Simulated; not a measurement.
System: GdP, space group Pm-3m (No. 221) (cell built by us, not taken from a database).

Structure:
```cif
data_structure
_symmetry_space_group_name_H-M 'P 1'
_symmetry_Int_Tables_number 1
_cell_length_a 3.4477
_cell_length_b 3.4477
_cell_length_c 3.4477
_cell_angle_alpha 90.000
_cell_angle_beta 90.000
_cell_angle_gamma 90.000
_cell_volume 40.98
loop_
_atom_site_label
_atom_site_type_symbol
_atom_site_fract_x
_atom_site_fract_y
_atom_site_fract_z
_atom_site_occupancy
Gd1 Gd 0.00000 0.00000 0.00000 1
P1 P 0.50000 0.50000 0.50000 1
```

One of the inputs:
```
crystal:
  lattice:
    - [3.4476770047, 0.0, 0.0]
    - [0.0, 3.4476770047, 0.0]
    - [0.0, 0.0, 3.4476770047]
  atoms:
    - { symbol: Gd, position: [0.0, 0.0, 0.0], spin: 7.63 }
    - { symbol: P, position: [0.5, 0.5, 0.5] }
basis:
  ecutwfc: 420
  ecutrho_ratio: 4
kpoints:
  mp_grid: { grid: [10, 10, 10] }
  band_path:
    path:
      - [[0.0, 0.0, 0.0], [0.0, 0.5, 0.0], [0.5, 0.5, 0.0], [0.0, 0.0, 0.0], [0.5, 0.5, 0.5], [0.0, 0.5, 0.0]]
      - [[0.5, 0.5, 0.5], [0.5, 0.5, 0.0]]
    npoints: 14
hamiltonian:
  xc: pbesol
scf:
  occupations: { method: gaussian, width: 0.05 }
  lower_state_search: "off"
  n_extra_bands: 16
output:
  forces: true
  stress: true
  eigenvalues: true
  populations: true
  hubbard: { sites: [{ species: Gd, l: f }] }
  dos: { projected: true, de: 0.02, nscf_kmesh: { grid: [15, 15, 15] } }
  bader: false
magnetization:
  spin_polarized: true
checkpoint:
  read: start.run
  write: ck
  compress: false
  write_wavefunctions: false
  write_every: 100000
```

Calculation: plane-wave density functional theory, PAW datasets, Gaussian smearing 0.05 eV: equation of state, the given cell scaled in volume with shape and atoms relaxed at each volume (as far as symmetry leaves them free); third-order Birch-Murnaghan fit. Level: PBEsol, collinear spin. The state reached is ferromagnetic.

PAW set soft_2; wave cutoff 420 eV; k mesh 10×10×10; symmetry use detected.

V(given) is 20.49 Å³/atom.

Predict the energy above the given cell, pressure and largest site moment against V/V(given). The V/V(given) takes the values 0.96, 0.98, 1.00, 1.02, 1.04.

A third-order Birch–Murnaghan fit gives V0 = 20.50 Å³/atom, B0 = 86.9 GPa and B′ = 3.1. The energy above the given cell is 9.58 meV/atom at V/V(given) 0.96 and 8.26 meV/atom at 1.04; the lowest computed point is at V/V(given) 1.00 (0.00 meV/atom). The pressure falls from 3.824 GPa at V/V(given) 0.96 to −3.198 GPa at 1.04, and changes sign near 1.00. The largest site moment stays at about 6.933 μB.

```json
{"V/V(given)": "0.96", "energy above the given cell (meV/atom)": "9.58", "pressure (GPa)": "3.824", "largest site moment (μB)": "6.931"}
{"V/V(given)": "0.98", "energy above the given cell (meV/atom)": "2.38", "pressure (GPa)": "1.827", "largest site moment (μB)": "6.933"}
{"V/V(given)": "1.00", "energy above the given cell (meV/atom)": "0.00", "pressure (GPa)": "0.000", "largest site moment (μB)": "6.934"}
{"V/V(given)": "1.02", "energy above the given cell (meV/atom)": "2.09", "pressure (GPa)": "-1.671", "largest site moment (μB)": "6.934"}
{"V/V(given)": "1.04", "energy above the given cell (meV/atom)": "8.26", "pressure (GPa)": "-3.198", "largest site moment (μB)": "6.935"}
```

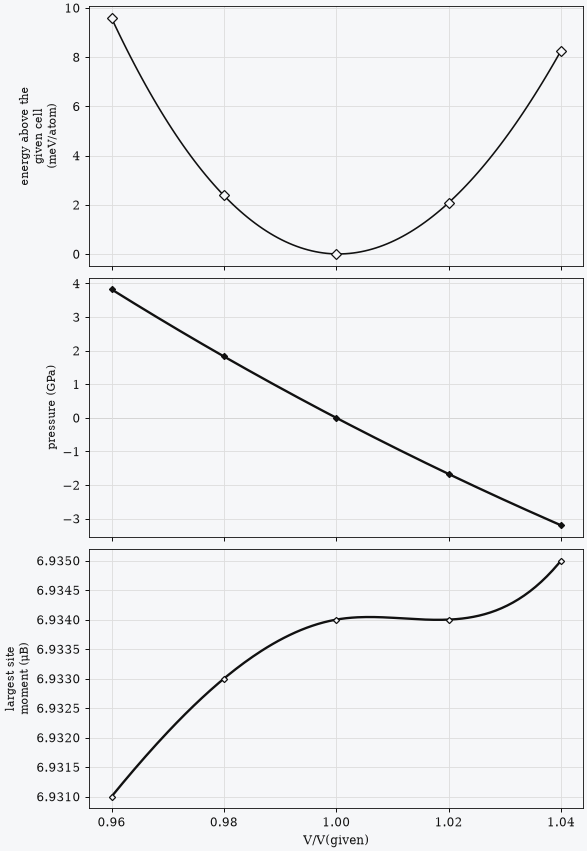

Note: a displaced or strained cell of this compound lies below its relaxed cell.

Timing: 5 of the runs behind this (inputs of 2 atoms) needed 5 to 8.6 s of wall time each (median 5.2 s), on 4 threads (processor not recorded). The program was a development build.
